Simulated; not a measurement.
# Run report: Al, geometry relaxation

The run: geometry relaxation of Al (slab, 2 atoms in the cell). Method and program: DFT, LDA, all-electron LAPW, scalar-relativistic, no spin polarisation.

It belongs to a series of runs on one base structure; here: atoms relaxed, LAPW. Figures and captions count atoms from 1; the log counts them from 0 in places.

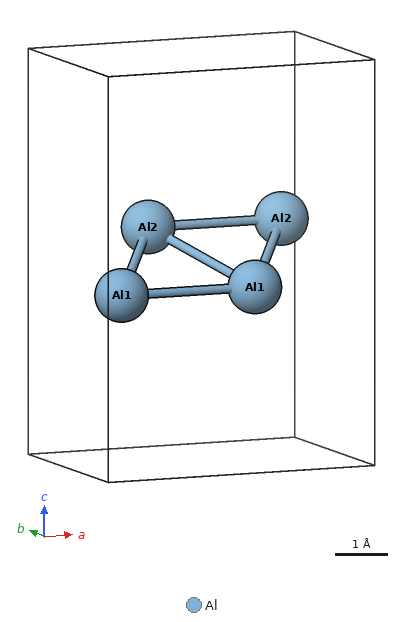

*The structure as given in the input (ball-and-stick view of the 2 × 1 repeat of the cell, with the vacuum cut short, seen slightly off an axis; atoms are numbered from 1 in the order of the input).*

**The input**
```yaml
crystal:
  lattice:
    - [2.8165331402, 0.0, 0.0]
    - [0.0, 3.9831793658, 0.0]
    - [0.0, 0.0, 17.4083]
  atoms:
    - { symbol: Al, position: [0.25, 0.25, 0.4716991044] }
    - { symbol: Al, position: [0.75, 0.75, 0.5283008956] }
kpoints:
  mp_grid: { grid: [14, 10, 1] }
scf:
  occupations: { method: fermi_dirac, width: 0.08 }
hamiltonian:
  xc: lda
  pseudopotentials: { kind: all_electron, lapw: { basis_error: 0.001 } }
output:
  forces: true
  stress: true
  eigenvalues: true
relax:
  f_tol: 0.01
  max_steps: 12
efield:
  axis: 3
  amplitude: 0
  dipole_correction: true
```

Launch command:
```bash
dft run input.yaml --threads 1 --pin off --max-ram 3584MiB --backend cpu --events-out ev --progress --plain --runs-dir out
```

**What the program printed**
```
The last accepted step is kept in [file] (removed where the run ends without a failure and the disk answers)
LAPW: plane waves up to 7.022 Å⁻¹, error target 1.0e-3 eV per atom; small_component_spin mean_spin; Al in spheres of 1.276 Å, 11 of its electrons in bands, Dirac shells [] (how accurate: hamiltonian.pseudopotentials.lapw.basis_error, Limitations)
Engine: dft, aarch64-unknown-linux-gnu
Pseudopotentials: kind: all_electron
Pseudopotential: Al, LAPW, valence charge 11, lapw/all_electron/scalar/gaussian/Al, Koelling and Harmon's equation, gaussian nucleus
Functional definition: SPW92
  exchange = slater_x
  correlation = pw_c
Crystal: 2 atoms, lattice volume = 195.299 Å³
Basis set: ecut = 187.86773487436352 eV, 1153 PW (Γ), exchange–correlation at level 2
Bands: 15, of which v1, the nominal top of the filled ones, is band 11 counted from 1 (10 counted from 0)
Symmetry: 4 space group operations
k-points: 48 of 140
Non-local potential: Al, projectors of the file, none
Initial density: superposition of atomic densities (neutral atoms: chi_scale 0, normalization atom)
Initial wavefunctions: plane waves of lowest kinetic energy (no species holds an atomic orbital)
Functional: x = slater, c = lda
iter 1 solved again at ethr=6.35e-3 eV; its pass at ethr=1.00e-1 eV (dr2=1.40e0 eV) is discarded
SCF iter   1: F=—  HF=-13164.815788 eV  |F-HF|=—  |Δ(HF+E_count)|=         —  Δρ=1.46e-2  dr2=1.42e0  ethr=6.35e-3  p=0.000 e·Å  D=7.22e-15 V/Å  ΔV_dip=-0.00 eV  dr2_dipole=1.61e-11  V_vac-E_F(+/−)=6.17/6.17 eV  ⟨swp⟩=3.0  Hψ=4730  notcnv=0
efield: sawtooth ramp at fractional position 0.9500 (placed from the atoms, in the widest stretch of the axis that holds none; the zero of the levels goes with the place), width 0.1000; the density the first Hamiltonian is built on has a dipole p = 0.000 e·Å; the dipole correction subtracts the counter field D = 3.29e-14 V/Å, which shifts the + side's vacuum level by -0.00 eV against the − side's; the planar-averaged density in the ramp window peaks in size at 2.2e-6 e/Å³
preconditioner: auto → LDOS  [metal: Δε(μ)=0.169 eV  Ē_g=7.320 eV  σ=0.080 eV  W_gap=0.47  n_scr=20 (ndim 8)  ℏωp=6.5 eV  f_vac=0.676  D(μ)=0.76/eV (n_scr^D=4)  β→1.0]
SCF iter   2: F=—  HF=-13164.349488 eV  |F-HF|=—  |Δ(HF+E_count)|=   4.66e-1  Δρ=6.75e-3  dr2=1.44e-1  ethr=6.35e-3  p=0.000 e·Å  D=2.22e-6 V/Å  ΔV_dip=-0.00 eV  dr2_dipole=5.64e-12  V_vac-E_F(+/−)=4.09/4.09 eV  ⟨swp⟩=3.4  Hψ=2367  notcnv=0  defer=4
iter 3 solved again at ethr=5.91e-5 eV; its pass at ethr=6.52e-4 eV (dr2=1.30e-2 eV) is discarded
SCF iter   3: F=—  HF=-13164.320898 eV  |F-HF|=—  |Δ(HF+E_count)|=   2.86e-2  Δρ=1.23e-3  dr2=1.30e-2  ethr=5.91e-5  p=0.000 e·Å  D=6.02e-7 V/Å  ΔV_dip=-0.00 eV  dr2_dipole=4.37e-11  V_vac-E_F(+/−)=4.42/4.42 eV  ⟨swp⟩=2.1  Hψ=3749  notcnv=0
SCF iter   4: F=—  HF=-13164.317281 eV  |F-HF|=—  |Δ(HF+E_count)|=         —  Δρ=2.15e-4  dr2=2.37e-4  ethr=5.91e-5  p=0.000 e·Å  D=4.89e-7 V/Å  ΔV_dip=-0.00 eV  dr2_dipole=1.07e-12  V_vac-E_F(+/−)=4.24/4.24 eV  ⟨swp⟩=3.0  Hψ=2132  notcnv=0
the basis was enlarged: its passes take 36.1 KiB over the memory plan, 1 of 1 planned eigensolver slots
SCF iter   5: F=—  HF=-13164.317253 eV  |F-HF|=—  |Δ(HF+E_count)|=   2.77e-5  Δρ=3.45e-5  dr2=5.34e-6  ethr=1.08e-6  p=-0.000 e·Å  D=-1.86e-7 V/Å  ΔV_dip=0.00 eV  dr2_dipole=1.23e-12  V_vac-E_F(+/−)=4.22/4.22 eV  ⟨swp⟩=3.0  Hψ=2007  notcnv=0
SCF iter   6: F=-13164.317252 eV  HF=-13164.317253 eV  |F-HF|=7.47e-7  |Δ(HF+E_count)|=   3.81e-7  Δρ=9.43e-6  dr2=5.11e-7  ethr=2.43e-8  p=0.000 e·Å  D=2.29e-8 V/Å  ΔV_dip=-0.00 eV  dr2_dipole=2.74e-13  V_vac-E_F(+/−)=4.21/4.21 eV  ⟨swp⟩=3.0  Hψ=2005  notcnv=0
SCF 1 converged in 6 iterations: F = -13164.317252 eV  dr2 = 5.11e-7
relax step   1: F+E_penalty+E_count = -13164.31725209 eV  Δ(F+E_penalty+E_count) = +0.000e0 eV  max|allowed force component| = 3.965e-4 eV/Å  Δτ_max = 0.0000 Å  (6 SCF iters, dr2 threshold 2.50e-6 eV, accepted)
Initial density: handed on by an earlier stage of this run
Initial wavefunctions: those handed on with the density
iter 1 solved again at ethr=2.32e-9 eV; its pass at ethr=1.00e-1 eV (dr2=5.10e-7 eV) is discarded
SCF iter   1: F=—  HF=-13164.317253 eV  |F-HF|=—  |Δ(HF+E_count)|=         —  Δρ=9.31e-6  dr2=5.06e-7  ethr=2.32e-9  p=0.000 e·Å  D=2.29e-8 V/Å  ΔV_dip=-0.00 eV  dr2_dipole=2.67e-13  V_vac-E_F(+/−)=4.21/4.21 eV  ⟨swp⟩=2.0  Hψ=2754  notcnv=0
efield: sawtooth ramp at fractional position 0.9500 (handed on by an earlier solve), width 0.1000; the density the first Hamiltonian is built on has a dipole p = 0.000 e·Å; the dipole correction subtracts the counter field D = 2.30e-8 V/Å, which shifts the + side's vacuum level by -0.00 eV against the − side's; the planar-averaged density in the ramp window peaks in size at 7.3e-8 e/Å³
preconditioner: auto → LDOS  [metal: Δε(μ)=0.025 eV  Ē_g=6.786 eV  σ=0.080 eV  W_gap=0.08  n_scr=20 (ndim 8)  ℏωp=6.5 eV  f_vac=0.694  D(μ)=1.38/eV (n_scr^D=6)  β→1.0]
iter 2 solved again at ethr=1.96e-10 eV; its pass at ethr=2.30e-9 eV (dr2=4.31e-8 eV) is discarded
SCF iter   2: F=—  HF=-13164.317253 eV  |F-HF|=—  |Δ(HF+E_count)|=   2.20e-7  Δρ=3.75e-6  dr2=4.31e-8  ethr=1.96e-10  p=-0.000 e·Å  D=-2.38e-8 V/Å  ΔV_dip=0.00 eV  dr2_dipole=4.22e-14  V_vac-E_F(+/−)=4.21/4.21 eV  ⟨swp⟩=2.0  Hψ=3462  notcnv=0
SCF iter   3: F=-13164.317253 eV  HF=-13164.317253 eV  |F-HF|=6.08e-10  |Δ(HF+E_count)|=   1.07e-7  Δρ=1.75e-6  dr2=1.65e-8  ethr=1.96e-10  p=-0.000 e·Å  D=-2.23e-9 V/Å  ΔV_dip=0.00 eV  dr2_dipole=7.97e-16  V_vac-E_F(+/−)=4.21/4.21 eV  ⟨swp⟩=2.9  Hψ=1940  notcnv=0
SCF 2 converged in 3 iterations: F = -13164.317253 eV  dr2 = 1.65e-8
relax step   2: F+E_penalty+E_count = -13164.31725251 eV  Δ(F+E_penalty+E_count) = -4.195e-7 eV  max|allowed force component| = 1.281e-4 eV/Å  Δτ_max = 0.0000 Å  (3 SCF iters, accepted)
SCF converged after 3 iterations
Free energy (F): -13164.317253 eV
Harris-Foulkes:  -13164.317253 eV  (|F-HF|=6.08e-10)
Internal energy: -13164.289445 eV  (E = F + TS)
E sigma→0 (E₀):  -13164.303349 eV
Entropy (-TS):   -0.027808 eV (-13.904 meV/atom)
Fermi energy:    -1.830182 eV
Dipole field:    D = -0.000000 V/Å  (p = -0.000000 e·Å, saw-weighted, corrected)
Work function:   Φ+ = 4.2112 eV   Φ− = 4.2112 eV
Levels:          The Fermi level and band energies are counted from a zero that moves with the ramp; work functions are not
--- Per-component energies (eV) ---
  E_band       = -1249.320387
  E_kinetic    = 13177.476620
  E_xc         = -960.418492
  E_efield     = 0.000000  (sawtooth field / dipole correction)
  E_electrostatic = -25381.347573  (all electrons and nuclei)
  E_smearing   = -0.027808  (= −TS)
  E_closure    = 0.000000  (closes the sum)
  E_atoms      = -13157.570602  (free atoms, spherical and without spin; not in F)
  Σ components = -13164.317253   (vs F -13164.317253, Δ=0.00e0)
  Basis errors (estimates in eV, not in F): energy 4.6e-4 per atom: plane waves 4.3e-4 (2.7e-4 summed), levels above the bands 3.1e-23, relativity 1.4e-9, radial functions 2.8e-5, core shells 3.0e-12; eigenvalues (radial functions only) 3.5e-7; not estimated: angular momenta, meshes, grids; target (lapw.basis_error) 1.0e-3; muffin-tin radii Al 1.276 Å
--- Forces (eV/Å), atoms counted from 1 ---
  atom   1  Al     0.00000000     0.00000000    -0.00012806
  atom   2  Al     0.00000000     0.00000000     0.00012806
  max |Σ_I F_I| component: 2.49e-10 eV/Å
--- Stress (GPa, compression-positive) ---
       -1.329615       0.000000       0.000000
        0.000000       1.021661       0.000000
        0.000000       0.000000       0.001076
  P = ⅓ Tr σ = -0.1023 GPa (-1.023 kbar)
--- Band table (eV; the first three rows and the last of 48) ---
  k-point 0: bands = ["-104.3550", "-104.3484", "-66.5929", "-66.5886", "-66.5462", "-66.5394", "-66.5252", "-66.5119", "-10.7874", "-5.0044", "-2.7601", "-0.6859", "-0.5412", "1.9906", "2.3383"]
  k-point 1: bands = ["-104.3548", "-104.3485", "-66.5929", "-66.5889", "-66.5452", "-66.5391", "-66.5255", "-66.5126", "-10.6962", "-5.0058", "-3.5103", "-0.6524", "0.4443", "2.0858", "2.2973"]
  k-point 2: bands = ["-104.3544", "-104.3490", "-66.5929", "-66.5897", "-66.5423", "-66.5381", "-66.5265", "-66.5148", "-10.4233", "-5.4255", "-4.1532", "-0.6446", "1.5377", "2.1728", "2.3996"]
  k-point 47: bands = ["-104.3504", "-104.3504", "-66.5896", "-66.5896", "-66.5543", "-66.5543", "-66.5203", "-66.5203", "-4.5346", "-4.5346", "-3.5645", "-3.5645", "1.4412", "1.4412", "2.0295"]
--- Relaxed structure (2 steps of the walk, 2 accepted, 0 SCFs on fresh bases) ---
  F+E_penalty+E_count = -13164.31725251 eV   max|allowed force component| = 1.281e-4 eV/Å
  atoms:
    - { symbol: Al, position: [0.25, 0.24999999999999997, 0.47169910439999996] }
    - { symbol: Al, position: [0.7499999999999999, 0.7499999999999999, 0.5283008955999999] }
```

**Trajectory as extended XYZ (Å, eV, eV/Å), 2 frames, from step=1 to step=2**
```
2
Lattice="2.8165 0.0000 0.0000 0.0000 3.9832 0.0000 0.0000 0.0000 17.4083" Properties=species:S:1:pos:R:3:forces:R:3 step=1 energy=-13164.31725
Al    0.7041    0.9958    8.2115    0.0000   0.0000   0.0004
Al    2.1124    2.9874    9.1968    0.0000   0.0000  -0.0004
2
Lattice="2.8165 0.0000 0.0000 0.0000 3.9832 0.0000 0.0000 0.0000 17.4083" Properties=species:S:1:pos:R:3:forces:R:3 step=2 energy=-13164.31725
Al    0.7041    0.9958    8.2115    0.0000   0.0000  -0.0001
Al    2.1124    2.9874    9.1968    0.0000   0.0000   0.0001
```

**Summary**

```tsv
quantity	value
outcome	converged
electrons in bands	22
free energy	−13164.3173 eV
Fermi energy	−1.830 eV
final volume	195.30 Å³
largest force (length of the vector) at the end	under 0.001 eV/Å
hardware	1 thread of Arm Neoverse V2, 128 GiB of memory available, shared host
wall time	44 s
peak memory	0.59 GiB
```
